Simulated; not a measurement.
This input was run:

```
crystal:
  lattice:
    - [2.1762789633, 1.2564752453, 6.89296625]
    - [-2.1762789633, 1.2564752453, 6.89296625]
    - [0.0, -2.5129504906, 6.89296625]
  atoms:
    - { symbol: Cd, position: [0.0, 0.0, 0.0] }
    - { symbol: I, position: [0.2521418851, 0.2521418851, 0.2521418851] }
    - { symbol: I, position: [0.7478581149, 0.7478581149, 0.7478581149] }
kpoints:
  mp_grid: { grid: [8, 8, 8] }
  band_path:
    path:
      - [0.0, 0.0, 0.0]
      - [0.5, 0.5, 0.5]
      - [0.8122079598, 0.1877920402, 0.5]
      - [0.5, -0.1877920402, 0.1877920402]
      - [0.5, 0.0, 0.0]
      - [0.3438960201, -0.3438960201, 0.0]
      - [0.6561039799, 0.0, 0.3438960201]
      - [0.5, 0.0, 0.5]
      - [0.1719480101, -0.1719480101, 0.0]
    npoints: 1
hamiltonian:
  xc: r2scan
scf:
  occupations: { method: fixed }
  n_extra_bands: 4
output:
  forces: true
  stress: true
  eigenvalues: true
```

Run as:
```bash
dft run input.yaml --threads 4 --pin off --max-ram 3686MiB --backend cpu --events-out ev --progress --plain --runs-dir out
```

What does the calculation give for the electronic structure?

There is a gap; over the k points computed it is 2.55 eV (indirect; the smallest direct gap is 2.63 eV). The upper group of valence states starts about 3.8 eV under the valence-band top (which lies at −1.3 eV on this axis), with a gap beneath it; it holds about 12 electrons a cell.

Spin-orbit coupling is left out, which matters for I.

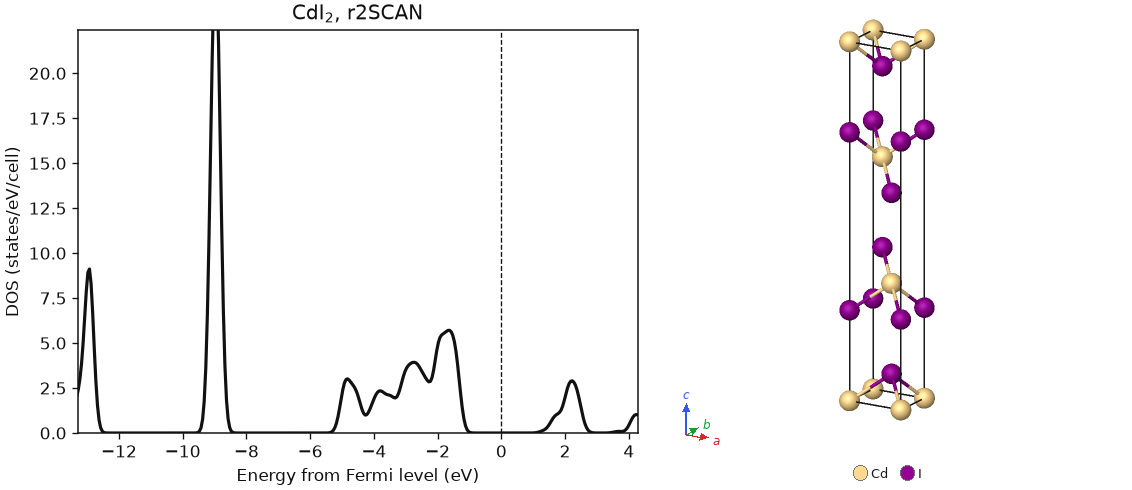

Density of states, beside the structure. Energies are counted from the Fermi level, put mid-gap where there is a gap. The curve is built from the levels of the k mesh with Gaussians 0.3 eV wide, which also blur the band edges.

The r2SCAN single point behind this (3 atoms in its input) took 11 s on 4 threads (processor not recorded). The program was a development build.
